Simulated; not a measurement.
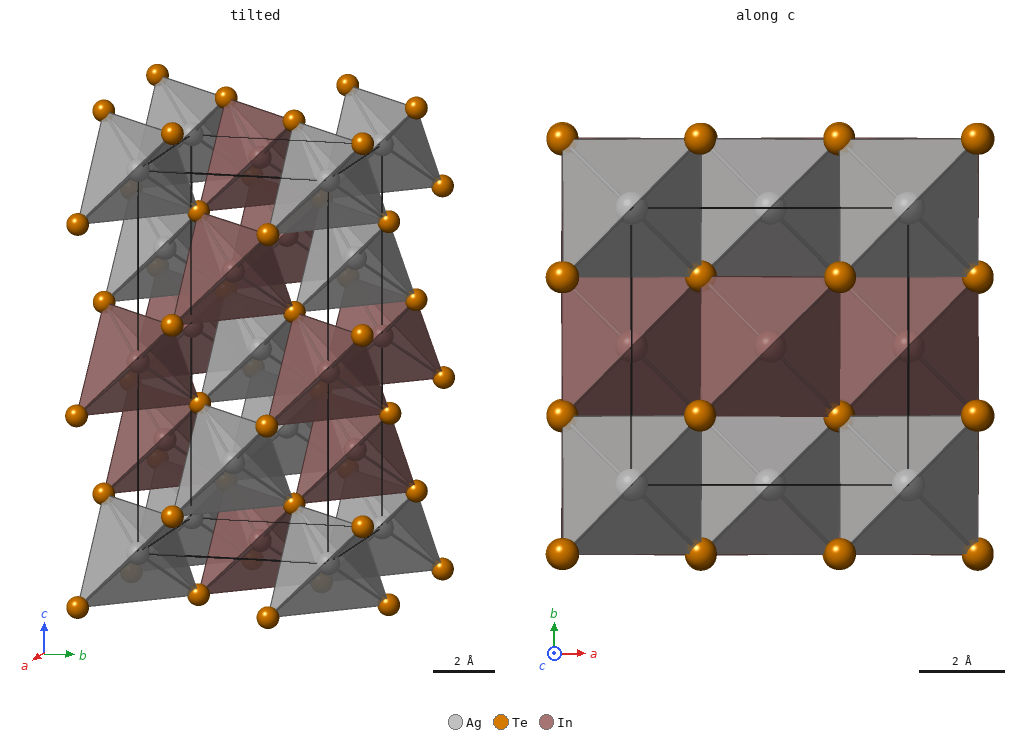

Drawn in the polyhedral manner and seen slightly off an axis and along the c axis. Lines trace the edges of the conventional unit cell. Some atoms of the next cells are drawn as well.

InAgTe₂, chalcopyrite, space group I-42d (No. 122), a = 6.514 Å, b = 6.514 Å, c = 12.851 Å, α = 90.00°, β = 90.00°, γ = 90.00°. The starting point was a structure type filled with these elements by a generator (whether the compound takes this form wasn't checked). Earlier steps of the study may have refined or changed the cell and positions. The program was used for an electronic-structure calculation on it.

This one geometry was computed with an electronic-structure code (DFT, plane waves, PAW) at five levels of theory: HSE06, PBE, PBE0, r2SCAN and LDA. It was relaxed beforehand with r2SCAN.

Question: Which level gives the highest pressure at this volume, and what does that say about its equilibrium volume?

Answer: Highest: PBE (1.2 GPa), which points to the largest equilibrium volume. Lowest, with the smallest volume: LDA (-2.7 GPa). Levels within 0.5 GPa of each other can't be told apart.

Question: How does the band gap change with the level of theory?

Answer: LDA: a gap of 0.06 eV, direct; PBE: a gap of 0.15 eV, direct; r2SCAN: a gap of 0.55 eV, direct; HSE06: a gap of 0.96 eV, direct; PBE0: a gap of 1.53 eV, direct.

Question: Collect the results in a table.

Answer:
| level | cutoff (eV) | k-mesh of the run's cell | gap (eV) | pressure (GPa) |
| --- | --- | --- | --- | --- |
| HSE06 | 420 | 4×4×4 | 0.96 | 0.1 |
| PBE | 420 | 6×6×6 | 0.15 | 1.2 |
| PBE0 | 420 | 4×4×4 | 1.53 | -0.1 |
| r2SCAN | 500 | 6×6×6 | 0.55 | 0.0 |
| LDA | 420 | 6×6×6 | 0.06 | -2.7 |

Gaps are taken on the k-mesh, the band path or extra points of each run.

Wall-clock times with 8 atoms in the input: LDA single point, 17 s; PBE band structure, 36 s; r2SCAN single point, 39 s; HSE06 single point, 7.1 min; PBE0 single point, 7.2 min. They ran on 4 threads of Arm Neoverse V2. Launch command: `dft run input.yaml --threads 4 --pin off --max-ram 7372MiB --backend cpu --events-out ev --progress --plain --runs-dir out`. The times give a sense of scale, and aren't a controlled comparison. The hosts were shared, and the program was a development build.
